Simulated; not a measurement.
Structure (in its standard cell), the input geometry of an electronic-structure calculation (not necessarily at equilibrium); the starting structure was generated, so it need not be a known form of this composition:

```xyz
2
Lattice="3.2291 0.0000 0.0000 0.0000 3.2291 0.0000 0.0000 0.0000 3.2291" Properties=species:S:1:pos:R:3 pbc="T T T"
Al    0.0000    0.0000    0.0000
Al    1.6145    1.6145    1.6145
```

What does the kinematic electron diffraction pattern along [210] look like at 200 kV (B = 0.8 Å²)?

The spots form a centred rectangular net whose two shortest vectors correspond to d = 1.61 Å and 1.32 Å, 65.9° apart. They are 0 0 2 and 1 -2 1. The pattern has symmetry 2mm. The lattice centring (I) removes all reflections that break h + k + l = 2n.

Strongest reflections with d > 0.80 Å, one of each family (|F|² from tabulated Gaussian fits of the electron scattering factors, times a small damping for the curvature of the Ewald sphere):

```json
{"hkl": "0 0 2", "d (Å)": "1.615", "I (strongest = 100)": "100"}
{"hkl": "1 -2 1", "d (Å)": "1.318", "I (strongest = 100)": "54"}
{"hkl": "1 -2 3", "d (Å)": "0.863", "I (strongest = 100)": "13"}
{"hkl": "0 0 4", "d (Å)": "0.807", "I (strongest = 100)": "10"}
```

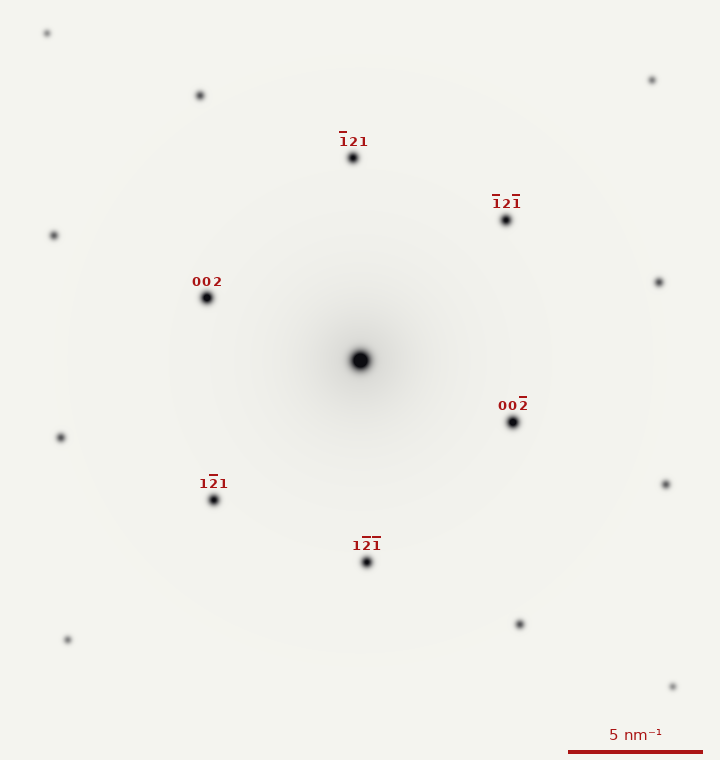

Calculated pattern, seen from the source side with [210] pointing towards the source.

Run time: the HSE06 single point behind this took 40 s of wall time on 4 threads (processor not recorded). The program was a development build.
